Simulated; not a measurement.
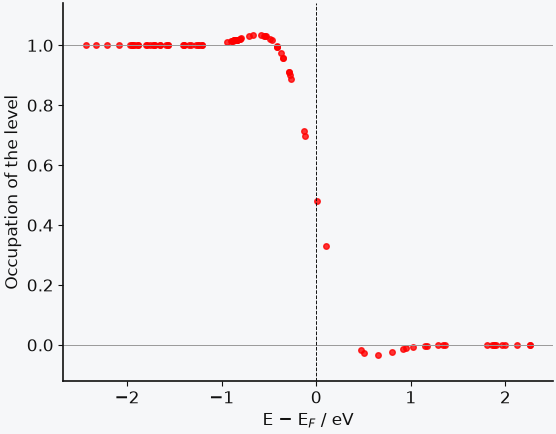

Occupations of the one-electron levels of the k mesh against their energy, from a run on GeSe2, space group P-3m1 (No. 164), 3 atoms in the cell, 1T (CdI2) bulk type, with the program.

> Name the smearing function and its width.

Methfessel-Paxton smearing with a width of 0.5 eV. The occupations overshoot on both sides, up to 1.035 below the Fermi level and down to −0.034 above it; for the first-order scheme these extremes (±0.035) lie 1.22 widths, here 0.61 eV, from the Fermi level.

> Is that width safe?

It is wide: energies, forces and moments pick up smearing errors, and small gaps get partly filled, so it should be reduced or extrapolated to zero width.

Time and hardware: the run behind this (3 atoms in its input) took 3.1 s of wall time on 4 threads of Arm Neoverse N1, with a peak memory of 0.53 GiB. The host was shared, so the time is rough. The program was a development build.
